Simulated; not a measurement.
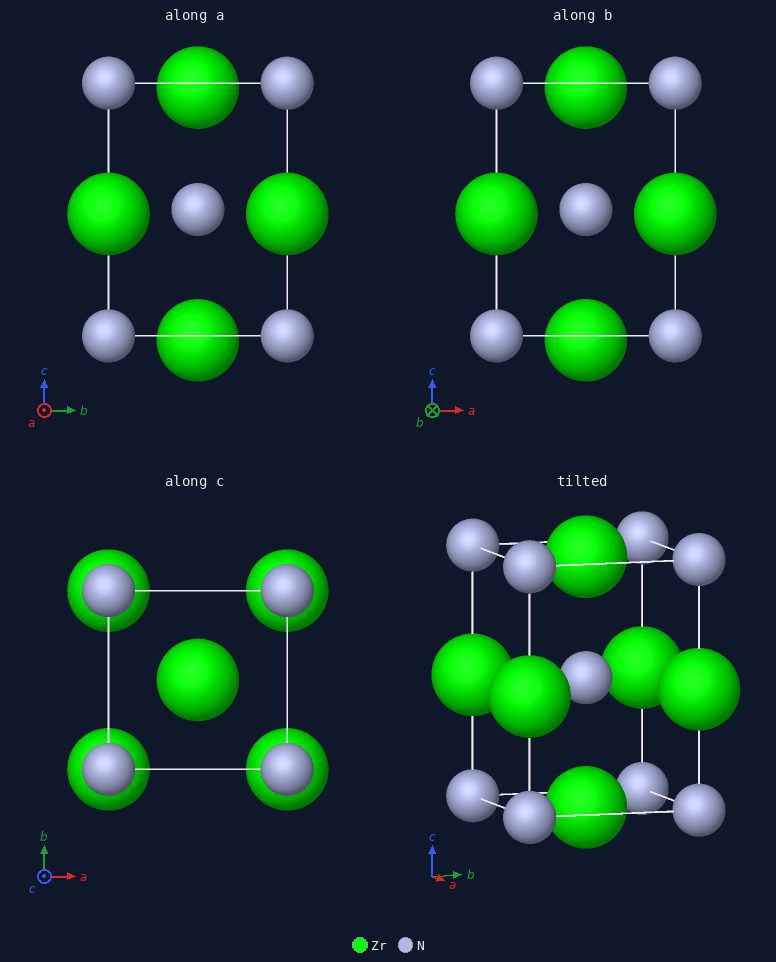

The figure gives a spheres-only picture of the atoms, viewed along the a axis, along the b axis, along the c axis and slightly off an axis. The conventional unit cell is drawn as a box.

Lattice parameters: a = 3.2185 Å, b = 3.2185 Å, c = 4.5516 Å, α = 90.000°, β = 90.000°, γ = 90.000°.

Question: Reconstruct the structure as a CIF with its space group and independent sites, with free fractional coordinates to two decimals.

Answer:
```cif
data_structure
_symmetry_space_group_name_H-M 'I 4 m m'
_symmetry_Int_Tables_number 107
_cell_length_a 3.2185
_cell_length_b 3.2185
_cell_length_c 4.5516
_cell_angle_alpha 90.000
_cell_angle_beta 90.000
_cell_angle_gamma 90.000
_cell_volume 47.15
loop_
_atom_site_label
_atom_site_type_symbol
_atom_site_symmetry_multiplicity
_atom_site_Wyckoff_symbol
_atom_site_fract_x
_atom_site_fract_y
_atom_site_fract_z
_atom_site_occupancy
Zr1 Zr 2 a 0.00 0.00 0.48 1
N1 N 2 a 0.00 0.00 0.00 1
```

Origin of the cell: a structure type known for this compound. The cell was then strained or its atoms displaced on purpose. It was the input of a calculation with the program.

At this level of theory the cell isn't at rest (force components up to 0.9 eV/Å), so its distances can differ from those at equilibrium, the more so the softer the solid.

The PBEsol single point behind this (2 atoms in its input) took 3.4 s of wall time on 4 threads (processor not recorded). The command was `dft run input.yaml --threads 4 --pin off --max-ram 4096MiB --backend cpu --events-out ev --progress --plain --runs-dir out`. The program was a development build.
